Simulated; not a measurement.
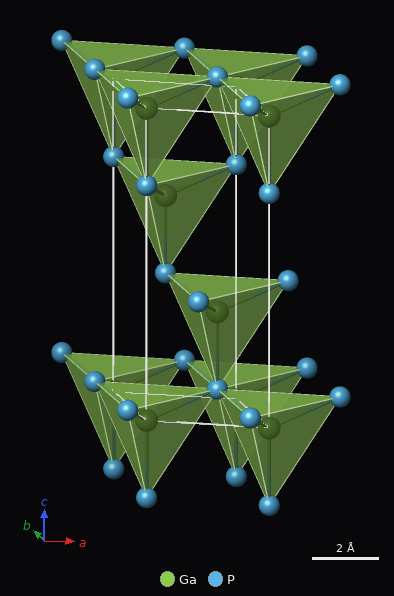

Crystal structure, polyhedral style, seen slightly off an axis. The parallelepiped is the conventional unit cell. A few atoms beyond the faces are included.

GaP, space group R3m (No. 160), a = 3.854 Å, b = 3.854 Å, c = 9.754 Å, α = 90.00°, β = 90.00°, γ = 120.00°. The model was built from a structure type filled with these elements by a generator (whether the compound takes this form wasn't checked). The cell was then strained or its atoms displaced on purpose. It went into a calculation with the program.

This one geometry was computed with an electronic-structure code (DFT, plane waves, PAW) at three levels of theory: PBE, HSE06 and r2SCAN. It was relaxed with r2SCAN and then strained.

**Which level gives the highest pressure at this volume, and what does that say about its equilibrium volume?**

Highest: PBE (-0.1 GPa), which points to the largest equilibrium volume. Lowest, with the smallest volume: r2SCAN (-2.6 GPa). Levels within 0.5 GPa of each other can't be told apart.

**How does the band gap change with the level of theory?**

PBE: a gap of 1.39 eV, indirect; r2SCAN: a gap of 1.74 eV, indirect; HSE06: a gap of 2.19 eV, indirect.

**Collect the results in a table.**

| level | cutoff (eV) | k-mesh of the run's cell | gap (eV) | pressure (GPa) |
| --- | --- | --- | --- | --- |
| PBE | 420 | 8×8×8 | 1.39 | -0.1 |
| HSE06 | 420 | 6×6×6 | 2.19 | -2.0 |
| r2SCAN | 500 | 8×8×8 | 1.74 | -2.6 |

Gaps are taken on the k-mesh, the band path or extra points of each run.

Wall time of the runs with 2 atoms in the input: PBE single point, 0.78 s; r2SCAN single point, 1.4 s; HSE06 single point, 20 s. They ran on 4 threads of Intel Xeon 6975P-C (Granite Rapids). Launch command: `dft run input.yaml --threads 4 --pin off --max-ram 3686MiB --backend cpu --events-out ev --progress --plain --runs-dir out`. Each time covers all that its run computed. The hosts were shared, and the program was a development build.
